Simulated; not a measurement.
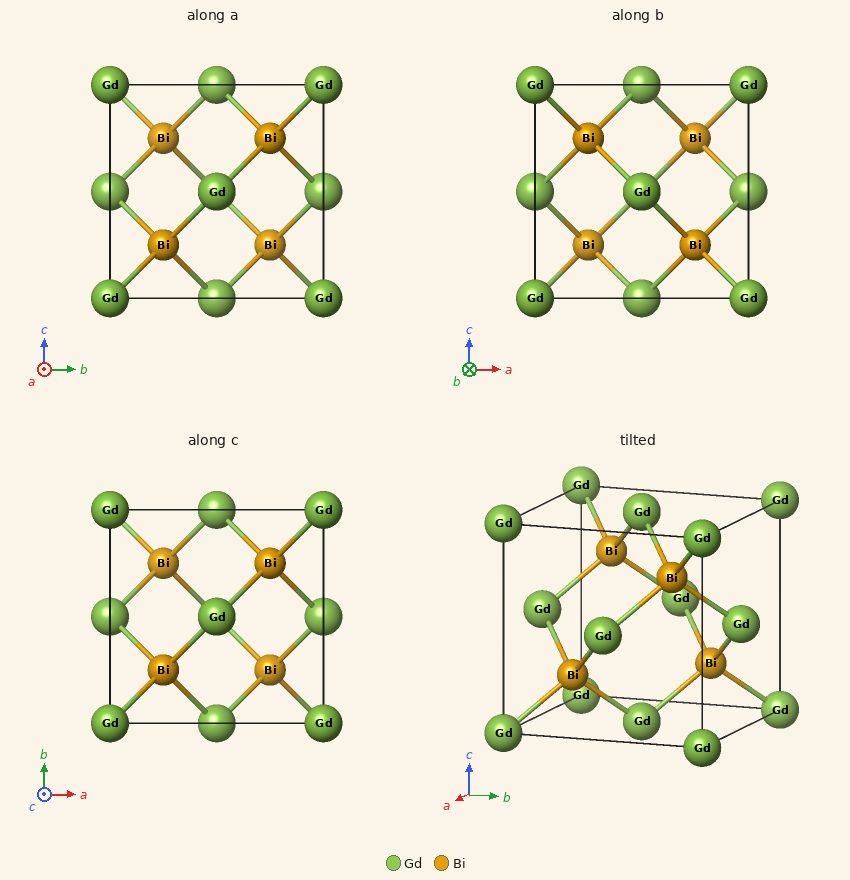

Drawn in the ball-and-stick manner and seen along the a axis, along the b axis, along the c axis and slightly off an axis. Atoms at the boundary of the conventional unit cell (the box) are drawn once for each face, edge or corner they touch.

Lattice parameters: a = 6.9797 Å, b = 6.9797 Å, c = 6.9797 Å, α = 90.000°, β = 90.000°, γ = 90.000°.

> Convert the drawing into a CIF with its space group and independent sites.

```cif
data_structure
_symmetry_space_group_name_H-M 'F -4 3 m'
_symmetry_Int_Tables_number 216
_cell_length_a 6.9797
_cell_length_b 6.9797
_cell_length_c 6.9797
_cell_angle_alpha 90.000
_cell_angle_beta 90.000
_cell_angle_gamma 90.000
_cell_volume 340.02
loop_
_atom_site_label
_atom_site_type_symbol
_atom_site_symmetry_multiplicity
_atom_site_Wyckoff_symbol
_atom_site_fract_x
_atom_site_fract_y
_atom_site_fract_z
_atom_site_occupancy
Gd1 Gd 4 a 0.0000 0.0000 0.0000 1
Bi1 Bi 4 d 0.2500 0.2500 0.7500 1
```

Provenance: a structure type filled with these elements by a generator (whether the compound takes this form wasn't checked). Earlier steps of the study, as a rule a relaxation of our own, may have changed the cell and positions, so they can lie some per cent off the listed ones. A calculation with the program used it as input.

Timing: the PBE single point behind this (2 atoms in its input) took 4.1 s of wall time on 2 threads of AMD EPYC 7R13 (Zen 3), with a peak memory of 0.5 GiB. Command: `dft run input.yaml --threads 2 --pin off --max-ram 2662MiB --backend cpu --events-out ev --progress --plain --runs-dir out`. The host was shared with other jobs. The program was a development build.
